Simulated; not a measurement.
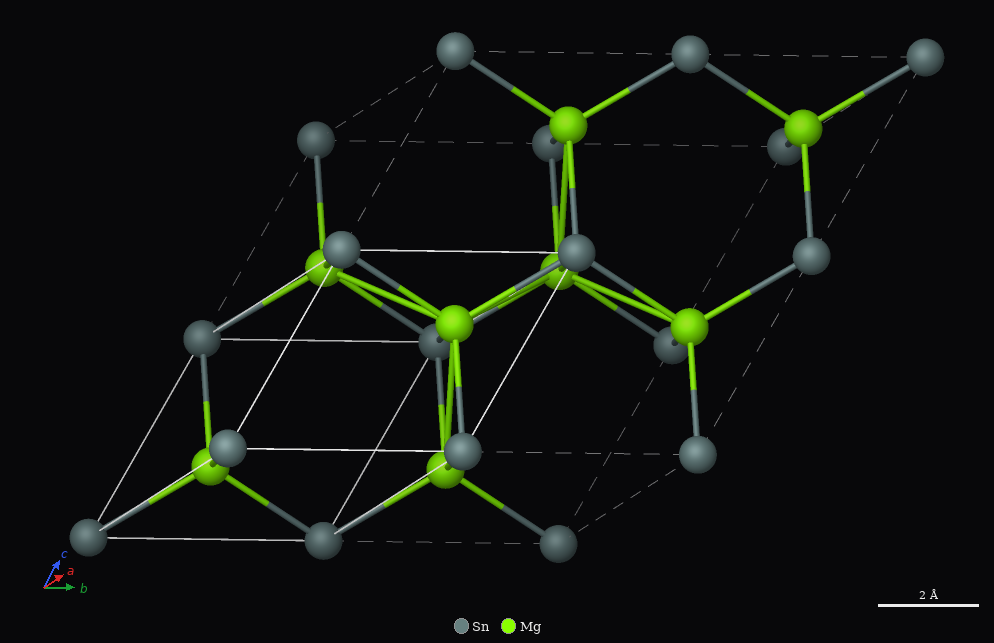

The figure gives a ball-and-stick picture of the atoms, viewed from a general direction. The drawing covers 1×2×2 cells, and the solid lines enclose one simulation cell.

Full input:
```yaml
crystal:
  lattice:
    - [0.0, 3.3123365772, 3.4204849413]
    - [3.3123365772, 0.0, 3.4204849413]
    - [3.3123365772, 3.3123365772, 0.0]
  atoms:
    - { symbol: Sn, position: [0.0, 0.0, 0.0] }
    - { symbol: Mg, position: [0.25, 0.25, 0.25] }
    - { symbol: Mg, position: [0.75, 0.75, 0.75] }
kpoints:
  mp_grid: { grid: [6, 6, 6] }
  band_path:
    path:
      - [0.0, 0.0, 0.0]
      - [0.5, 0.0, 0.5]
      - [0.625, 0.25, 0.625]
      - [0.375, 0.375, 0.75]
      - [0.5, 0.5, 0.5]
      - [0.5, 0.25, 0.75]
      - [0.0, 0.5, 0.5]
    npoints: 1
hamiltonian:
  xc: r2scan
scf:
  occupations: { method: fermi_dirac, width: 0.02 }
  n_extra_bands: 4
output:
  forces: true
  stress: true
  eigenvalues: true
```
Run as:
```sh
dft run input.yaml --threads 4 --pin off --max-ram 4608MiB --backend cpu --events-out ev --progress --plain --runs-dir out
```

Theory: DFT, r2SCAN, plane waves, PAW. Numerical settings: an energy cutoff of 500 eV, a 6×6×6 grid in reciprocal space, Fermi-Dirac smearing of 0.02 eV, no spin polarisation.

**Is it conducting or gapped at this level?**

A semiconductor at this level, with a gap of 0.08 eV, indirect; the smallest direct gap is 1.98 eV.

**What pressure does the calculation give for this cell?**

The computed pressure is 1.4 GPa (compressed: it would expand). The stress isn't hydrostatic: its largest component is 2.1 GPa in size.

The model was built from a structure type filled with these elements by a generator (whether the compound takes this form wasn't checked). The cell was then strained or its atoms displaced on purpose. It was the input of a calculation with the program.

The r2SCAN single point behind this (3 atoms in its input) took 6 s (wall time) on 4 threads of Intel Xeon at 2.5 GHz (Skylake/Cascade Lake), with a peak memory of 0.6 GiB. The host was shared, so the time is rough. The program was a development build.
